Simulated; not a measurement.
**Geometry relaxation of AlIn₃N₄ (part 2 of 2)**

AlIn₃N₄ (I-42m, 8 atoms in the cell); DFT, r2SCAN, plane waves, PAW, no spin polarisation; cutoff 500 eV, 6×6×6 k-mesh, Fermi–Dirac smearing of 0.02 eV. The structure was built on a prototype by a generator; it need not be a known phase. The geometry comes from this level: PBE.

Geometry of the input (Å; fractional positions):
```
-2.4440  2.4440  4.8534
2.4440  -2.4440  4.8534
2.4440  2.4440  -4.8534
Al 0.0000  0.0000  0.0000
N  0.3409  0.3409  0.4523
In 0.7500  0.2500  0.5000
N  0.1114  0.6591  -0.0000
In 0.5000  0.5000  0.0000
N  0.8886  0.8886  0.5477
In 0.2500  0.7500  0.5000
N  0.6591  0.1114  0.0000
```

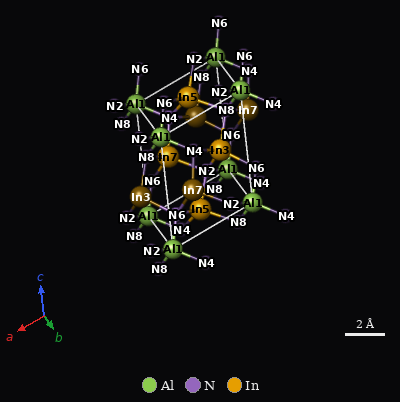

Figure 1. The geometry at step 2 of the log (ball-and-stick view of the reduced cell, seen at an oblique angle; neighbours outside the cell are drawn fainter; atoms are numbered from 1 in the order of the input).

### What the program printed, continued
```
SCF iter   1: F=—  HF=-18918.687508 eV  |F-HF|=—  |Δ(HF+E_count)|=         —  Δρ=6.00e-4  dr2=5.80e-4  dr2_τ=2.74e-3  ethr=8.20e-7  ⟨swp⟩=3.0  Hψ=5357  notcnv=0
automatic band count: iteration 1 solves 36 bands in place of 39: the levels show a gap, and the empty bands left out lie too high to hold charge; the band table lists the bands solved (type scf.n_extra_bands for more)
preconditioner: auto → Resta (q_TF=auto, 2.469 Å⁻¹)  ε∞=4.6  [insulator: Δε(μ)=0.800 eV  Ē_g=14.436 eV  σ=0.020 eV  W_gap=1.00  n_scr=30 (ndim 8)  ℏωp=27.5 eV  f_vac=0.000  D(μ)=0.00/eV (n_scr^D=0)  ε∞_Penn≈4.6]
SCF iter   2: F=—  HF=-18918.687669 eV  |F-HF|=—  |Δ(HF+E_count)|=   1.60e-4  Δρ=2.83e-4  dr2=1.37e-4  dr2_τ=4.24e-6  ethr=8.20e-7  ⟨swp⟩=2.0  Hψ=1493  notcnv=0
SCF iter   3: F=—  HF=-18918.687637 eV  |F-HF|=—  |Δ(HF+E_count)|=   3.18e-5  Δρ=6.33e-5  dr2=4.80e-6  dr2_τ=3.19e-7  ethr=2.21e-7  ⟨swp⟩=2.0  Hψ=1440  notcnv=0
SCF iter   4: F=—  HF=-18918.687637 eV  |F-HF|=—  |Δ(HF+E_count)|=   5.78e-7  Δρ=2.36e-5  dr2=7.09e-7  dr2_τ=1.12e-7  ethr=9.87e-10  ⟨swp⟩=5.0  Hψ=4342  notcnv=0
SCF iter   5: F=-18918.687637 eV  HF=-18918.687637 eV  |F-HF|=4.55e-8  |Δ(HF+E_count)|=   7.21e-8  Δρ=1.16e-5  dr2=1.37e-7  dr2_τ=1.26e-8  ethr=9.87e-10  ⟨swp⟩=4.8  Hψ=3572  notcnv=0
SCF 3 converged in 5 iterations: F = -18918.687637 eV  dr2 = 1.37e-7
relax step   3: F+E_penalty+E_count = -18918.68763718 eV  Δ(F+E_penalty+E_count) = -2.229e-3 eV  max|allowed force component| = 2.442e-2 eV/Å  Δτ_max = 0.0055 Å  P = -0.092 GPa  Ω = 112.871 Å³  energy of the carried Pulay correction = +8.027e-4 eV  (5 SCF iters, dr2 threshold 6.12e-7 eV, accepted)
Crystal: 8 atoms, lattice volume = 112.799 Å³
iter 1 solved again at ethr=1.16e-7 eV; its pass at ethr=3.10e-3 eV (dr2=7.19e-5 eV) is discarded
SCF iter   1: F=—  HF=-18918.687793 eV  |F-HF|=—  |Δ(HF+E_count)|=         —  Δρ=1.93e-4  dr2=8.07e-5  dr2_τ=3.25e-4  ethr=1.16e-7  ⟨swp⟩=2.8  Hψ=5212  notcnv=0
automatic band count: iteration 1 solves 36 bands in place of 39: the levels show a gap, and the empty bands left out lie too high to hold charge; the band table lists the bands solved (type scf.n_extra_bands for more)
preconditioner: auto → Resta (q_TF=auto, 2.469 Å⁻¹)  ε∞=4.6  [insulator: Δε(μ)=0.806 eV  Ē_g=14.438 eV  σ=0.020 eV  W_gap=1.00  n_scr=30 (ndim 8)  ℏωp=27.5 eV  f_vac=0.000  D(μ)=0.00/eV (n_scr^D=0)  ε∞_Penn≈4.6]
SCF iter   2: F=—  HF=-18918.687794 eV  |F-HF|=—  |Δ(HF+E_count)|=   1.95e-7  Δρ=1.11e-4  dr2=2.51e-5  dr2_τ=2.60e-7  ethr=1.16e-7  ⟨swp⟩=2.0  Hψ=1411  notcnv=0
SCF iter   3: F=—  HF=-18918.687828 eV  |F-HF|=—  |Δ(HF+E_count)|=   3.45e-5  Δρ=2.02e-5  dr2=2.82e-7  dr2_τ=3.69e-8  ethr=4.05e-8  ⟨swp⟩=2.0  Hψ=1440  notcnv=0
SCF iter   4: F=—  HF=-18918.687828 eV  |F-HF|=—  |Δ(HF+E_count)|=   1.25e-7  Δρ=7.41e-6  dr2=4.99e-8  dr2_τ=3.01e-9  ethr=6.01e-11  ⟨swp⟩=5.0  Hψ=4193  notcnv=0
SCF iter   5: F=-18918.687828 eV  HF=-18918.687828 eV  |F-HF|=1.65e-9  |Δ(HF+E_count)|=   1.94e-8  Δρ=2.74e-6  dr2=7.03e-9  dr2_τ=8.02e-10  ethr=6.01e-11  ⟨swp⟩=4.1  Hψ=3448  notcnv=0
SCF 4 converged in 5 iterations: F = -18918.687828 eV  dr2 = 7.03e-9
  greatest PAW one-centre occupation: 0.984 electrons in one spin orbital (limit 2), on the In atom at site 2 (counted from 0), in its partial waves of l = 2
relax step   4: F+E_penalty+E_count = -18918.68782833 eV  Δ(F+E_penalty+E_count) = -1.912e-4 eV  max|allowed force component| = 1.390e-3 eV/Å  Δτ_max = 0.0019 Å  P = +0.003 GPa  Ω = 112.799 Å³  energy of the carried Pulay correction = +8.217e-4 eV  (5 SCF iters, dr2 threshold 3.73e-8 eV, accepted)
Initial wavefunctions: pseudopotential atomic-orbital guess (no wavefunctions were taken with the density)
iter 1 solved again at ethr=4.27e-8 eV; its pass at ethr=3.10e-3 eV (dr2=2.65e-5 eV) is discarded
SCF iter   1: F=—  HF=-18918.687000 eV  |F-HF|=—  |Δ(HF+E_count)|=         —  Δρ=4.57e-5  dr2=2.30e-7  dr2_τ=8.49e-7  ethr=4.27e-8  ⟨swp⟩=3.5  Hψ=8654  notcnv=0
preconditioner: auto → Resta (q_TF=auto, 2.469 Å⁻¹)  ε∞=4.1  [insulator: Δε(μ)=0.804 eV  Ē_g=15.573 eV  σ=0.020 eV  W_gap=1.00  n_scr=30 (ndim 8)  ℏωp=27.5 eV  f_vac=0.000  D(μ)=0.00/eV (n_scr^D=0)  ε∞_Penn≈4.1]
SCF iter   2: F=—  HF=-18918.687022 eV  |F-HF|=—  |Δ(HF+E_count)|=   2.19e-5  Δρ=2.39e-5  dr2=6.54e-8  dr2_τ=6.77e-8  ethr=3.71e-10  ⟨swp⟩=2.0  Hψ=2100  notcnv=0
SCF iter   3: F=—  HF=-18918.687022 eV  |F-HF|=—  |Δ(HF+E_count)|=   2.06e-7  Δρ=1.97e-6  dr2=3.39e-9  dr2_τ=7.39e-10  ethr=1.06e-10  ⟨swp⟩=2.0  Hψ=2100  notcnv=0
SCF iter   4: F=—  HF=-18918.687022 eV  |F-HF|=—  |Δ(HF+E_count)|=  6.91e-10  Δρ=5.75e-7  dr2=1.23e-10  dr2_τ=7.61e-11  ethr=5.47e-12  ⟨swp⟩=2.0  Hψ=1860  notcnv=0
SCF iter   5: F=-18918.687022 eV  HF=-18918.687022 eV  |F-HF|=3.64e-12  |Δ(HF+E_count)|=  1.64e-10  Δρ=1.37e-7  dr2=1.09e-11  dr2_τ=6.97e-13  ethr=1.00e-12  ⟨swp⟩=4.0  Hψ=3549  notcnv=0
SCF 5 converged in 5 iterations: F = -18918.687022 eV  dr2 = 1.09e-11
relax step   5: F+E_penalty+E_count = -18918.68702214 eV  Δ(F+E_penalty+E_count) = +8.062e-4 eV  max|allowed force component| = 1.428e-3 eV/Å  Δτ_max = 0.0000 Å  P = +0.001 GPa  Ω = 112.799 Å³  stress off target by 2.14e-3 GPa  SCF on the basis re-selected at this cell (its energy is not comparable with the rows above)  (5 SCF iters)
basis re-selected at this cell: Δ(F+E_penalty+E_count) = +8.062e-4 eV, ΔP = -0.002 GPa vs the last step (what re-selecting the basis moved, of the pressure what is left beyond the Pulay correction that the steps carried, after the strain that the cell walked since its last selection, with what the two solves' SCF thresholds leave and, on support functions, any second-order correction that the steps lacked; it is no measure of the basis error at this ecutwfc). This SCF's stress stands 2.14e-3 GPa from its target on what of the cell is left free (relax.cell.stress_tol is 5.00e-2 GPa) and its largest allowed force component is 1.43e-3 eV/Å (relax.f_tol is 5.00e-3 eV/Å): within both
SCF converged after 5 iterations
Free energy (F): -18918.687022 eV
Harris-Foulkes:  -18918.687022 eV  (|F-HF|=3.64e-12)
Internal energy: -18918.687022 eV  (E = F + TS)
E sigma→0 (E₀):  -18918.687022 eV
Fermi energy:    9.270135 eV
--- Per-component energies (eV) ---
  E_band       = -25.648250
  E_kinetic    = 1281.240552
  E_local      = -4145.348699  (includes V_loc(G=0)·N_el)
  E_nonlocal   = 1299.744924
  E_hartree    = 1609.265355
  E_xc         = -876.767411
  E_vxc        = -687.272655  (∫ρ·V_xc dr)
  E_paw        = -13551.767264  (= ΣΔE_a)
  E_vpaw       = -1035.032250  (= ΣTr[D̂ρ^β])
  E_aug_tail   = 0.000089  (compensation charges beyond the density's cutoff)
  E_vtau       = 42.489022  (kinetic-family band-sum trace: ∫τ·v_τ [+ j·A + Jᵃ·Aᵃ] dr)
  E_ewald      = -4537.772838
  E_core_change = 2.718271  (= ΣΔE_core)
  E_smearing   = -0.000000  (= −TS)
  E_closure    = 0.000000  (closes the sum)
  Σ components = -18918.687022   (vs F -18918.687022, Δ=0.00e0)
--- Forces (eV/Å), atoms counted from 1 ---
  atom   1  Al     0.00000000     0.00000000    -0.00000000
  atom   2  N     -0.00010390    -0.00010390     0.00142804
  atom   3  In     0.00000000     0.00000000     0.00000000
  atom   4  N      0.00010390    -0.00010390    -0.00142804
  atom   5  In     0.00000000    -0.00000000     0.00000000
  atom   6  N      0.00010390     0.00010390     0.00142804
  atom   7  In     0.00000000    -0.00000000     0.00000000
  atom   8  N     -0.00010390     0.00010390    -0.00142804
  max |Σ_I F_I| component: 4.42e-17 eV/Å
--- Stress (GPa, compression-positive) ---
        0.002142       0.000000       0.000000
       -0.000000       0.002142       0.000000
        0.000000       0.000000      -0.002050
  P = ⅓ Tr σ = 0.0007 GPa (0.007 kbar)
--- Relaxed structure (4 steps of the walk, 4 accepted, 1 SCFs on fresh bases) ---
  F+E_penalty+E_count = -18918.68702214 eV   max|allowed force component| = 1.428e-3 eV/Å   (the final SCF, on the basis selected at the relaxed cell)
  cell:  # Å, volume = 112.7989 Å³
    - [-2.422041451063299, 2.422041451063299, 4.807085813751349]
    - [2.422041451063299, -2.422041451063299, 4.807085813751349]
    - [2.422041451063299, 2.422041451063299, -4.807085813751349]
  atoms:
    - { symbol: Al, position: [4.15301711983401e-20, -4.719389620668469e-20, 1.1090508425628748e-20] }
    - { symbol: N, position: [0.3411401383531874, 0.3411401383531874, 0.4527237911051232] }
    - { symbol: In, position: [0.7500000000000001, 0.24999999999999994, 0.5000000000000001] }
    - { symbol: N, position: [0.11158365275193566, 0.6588598616468127, 0.0] }
    - { symbol: In, position: [0.5, 0.5, 5.262222092156159e-19] }
    - { symbol: N, position: [0.8884163472480644, 0.8884163472480644, 0.5472762088948769] }
    - { symbol: In, position: [0.24999999999999994, 0.7500000000000001, 0.5000000000000001] }
    - { symbol: N, position: [0.6588598616468127, 0.11158365275193566, 0.0] }
```

### Trajectory as extended XYZ (Å, eV, eV/Å), 5 frames, from step=1 to step=5
```
8
Lattice="-2.4440 2.4440 4.8534 2.4440 -2.4440 4.8534 2.4440 2.4440 -4.8534" Properties=species:S:1:pos:R:3:forces:R:3 step=1 energy=-18918.64580 pressure_GPa=-4.07
Al    0.0000    0.0000    0.0000    0.0000   0.0000   0.0000
N     1.1055    1.1055    1.1137    0.0212   0.0212   0.0272
In    0.0000    2.4440    2.4267    0.0000   0.0000   0.0000
N     1.3385   -1.3385    3.7397   -0.0212   0.0212  -0.0272
In    0.0000    0.0000    4.8534    0.0000   0.0000   0.0000
N     1.3385    1.3385    5.9671   -0.0212  -0.0212   0.0272
In    2.4440    0.0000    2.4267    0.0000   0.0000   0.0000
N    -1.3385    1.3385    3.7397    0.0212  -0.0212  -0.0272
8
Lattice="-2.4208 2.4208 4.8058 2.4208 -2.4208 4.8058 2.4208 2.4208 -4.8058" Properties=species:S:1:pos:R:3:forces:R:3 step=2 energy=-18918.68541 pressure_GPa=0.23
Al    0.0000    0.0000    0.0000    0.0000   0.0000   0.0000
N     1.1002    1.1002    1.1075   -0.0888  -0.0888  -0.0989
In    0.0000    2.4208    2.4029    0.0000   0.0000   0.0000
N     1.3206   -1.3206    3.6984    0.0888  -0.0888   0.0989
In    0.0000    0.0000    4.8058    0.0000   0.0000   0.0000
N     1.3206    1.3206    5.9133    0.0888   0.0888  -0.0989
In    2.4208    0.0000    2.4029    0.0000   0.0000   0.0000
N    -1.3206    1.3206    3.6984   -0.0888   0.0888   0.0989
8
Lattice="-2.4223 2.4223 4.8090 2.4223 -2.4223 4.8090 2.4223 2.4223 -4.8090" Properties=species:S:1:pos:R:3:forces:R:3 step=3 energy=-18918.68764 pressure_GPa=-0.09
Al    0.0000    0.0000    0.0000    0.0000   0.0000   0.0000
N     1.0978    1.0978    1.1048   -0.0244  -0.0244  -0.0202
In    0.0000    2.4223    2.4045    0.0000   0.0000   0.0000
N     1.3245   -1.3245    3.7041    0.0244  -0.0244   0.0202
In    0.0000    0.0000    4.8090    0.0000   0.0000   0.0000
N     1.3245    1.3245    5.9138    0.0244   0.0244  -0.0202
In    2.4223    0.0000    2.4045    0.0000   0.0000   0.0000
N    -1.3245    1.3245    3.7041   -0.0244   0.0244   0.0202
8
Lattice="-2.4220 2.4220 4.8071 2.4220 -2.4220 4.8071 2.4220 2.4220 -4.8071" Properties=species:S:1:pos:R:3:forces:R:3 step=4 energy=-18918.68783 pressure_GPa=0.00
Al    0.0000    0.0000    0.0000    0.0000   0.0000   0.0000
N     1.0965    1.0965    1.1035   -0.0001  -0.0001   0.0014
In    0.0000    2.4220    2.4035    0.0000   0.0000   0.0000
N     1.3255   -1.3255    3.7036    0.0001  -0.0001  -0.0014
In    0.0000    0.0000    4.8071    0.0000   0.0000   0.0000
N     1.3255    1.3255    5.9106    0.0001   0.0001   0.0014
In    2.4220    0.0000    2.4035    0.0000   0.0000   0.0000
N    -1.3255    1.3255    3.7036   -0.0001   0.0001  -0.0014
8
Lattice="-2.4220 2.4220 4.8071 2.4220 -2.4220 4.8071 2.4220 2.4220 -4.8071" Properties=species:S:1:pos:R:3:forces:R:3 step=5 energy=-18918.68702 pressure_GPa=0.00
Al    0.0000    0.0000    0.0000    0.0000   0.0000   0.0000
N     1.0965    1.0965    1.1035   -0.0001  -0.0001   0.0014
In    0.0000    2.4220    2.4035    0.0000   0.0000   0.0000
N     1.3255   -1.3255    3.7036    0.0001  -0.0001  -0.0014
In    0.0000    0.0000    4.8071    0.0000   0.0000   0.0000
N     1.3255    1.3255    5.9106    0.0001   0.0001   0.0014
In    2.4220    0.0000    2.4035    0.0000   0.0000   0.0000
N    -1.3255    1.3255    3.7036   -0.0001   0.0001  -0.0014
```

### Results in brief

| quantity | value |
| --- | --- |
| outcome | converged |
| space group (tolerance 0.01 Å) | I-42m (121) |
| electrons treated | 62 |
| free energy | −18918.6870 eV |
| Fermi energy | 9.270 eV |
| pressure | 0.00 GPa |
| final volume | 112.80 Å³ |
| largest force (length of the vector) at the end | 0.001 eV/Å |
| final cell | a = 5.903 Å, b = 5.903 Å, c = 5.903 Å, α = 131.55°, β = 131.55°, γ = 70.94° |
| hardware | 2 threads of AMD EPYC (Zen 3), 1656 GiB of memory available, shared host |
| wall time | 41 s (CPU time 79 s) |
| peak memory | 0.81 GiB |
